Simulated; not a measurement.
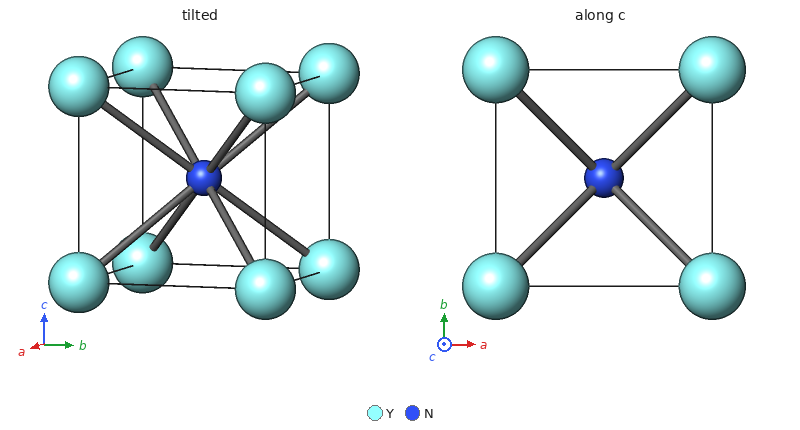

Structure drawing (ball-and-stick), viewed slightly off an axis and along the c axis. Thin lines show the conventional unit cell, with boundary atoms drawn in all their periodic places. Cell: a = 2.98 Å, b = 2.98 Å, c = 2.98 Å, α = 90.00°, β = 90.00°, γ = 90.00°.

It goes back to a structure type filled with these elements by a generator (whether the compound takes this form wasn't checked). Earlier steps of the study may have refined or changed the cell and positions. The program was used for an electronic-structure calculation on it.

Question: Caption:

Answer: It has the composition YN. Space group: Pm-3m (No. 221). Lattice: primitive cubic. It adopts the structure known as caesium chloride (CsCl, B2) type. With Z = 1, the cell contains 1 Y, 1 N. About every Y there are eight N in a cubic arrangement at about 2.6 Å. Each N atom is coordinated by eight Y in a cubic arrangement at about 2.6 Å. The bonds build a three-dimensional framework.

Electronic-structure method: DFT r2SCAN, scalar-relativistic, plane waves, PAW. Parameters: plane waves to 500 eV, k-points on a 12×12×12 grid, Gaussian smearing of 0.05 eV, no spin polarisation.

Question: What does the calculation say: metal or gapped?

Answer: No gap: in this calculation bands cross the Fermi level.

Question: List the Bader charges.

Answer: Y +1.89 e; N -1.89 e.

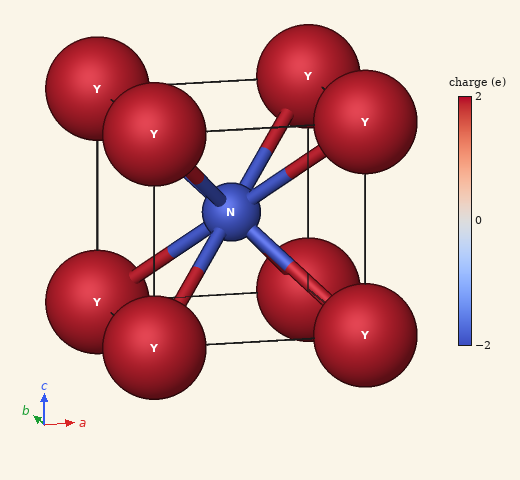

The atoms coloured by those charges. The run's cell of 2 atoms is drawn.

Question: Can this geometry be taken as optimised?

Answer: Yes. All forces vanish to within 0.01 eV/Å. The pressure is 0.1 GPa, close to zero.

Time and hardware: the r2SCAN single point behind this (2 atoms in its input) took 14 s on 2 threads of Arm Neoverse V1, with a peak memory of 0.39 GiB. Launch command: `dft run input.yaml --threads 2 --pin off --max-ram 2662MiB --backend cpu --events-out ev --progress --plain --runs-dir out`. The host was shared with other jobs. The program was a development build.
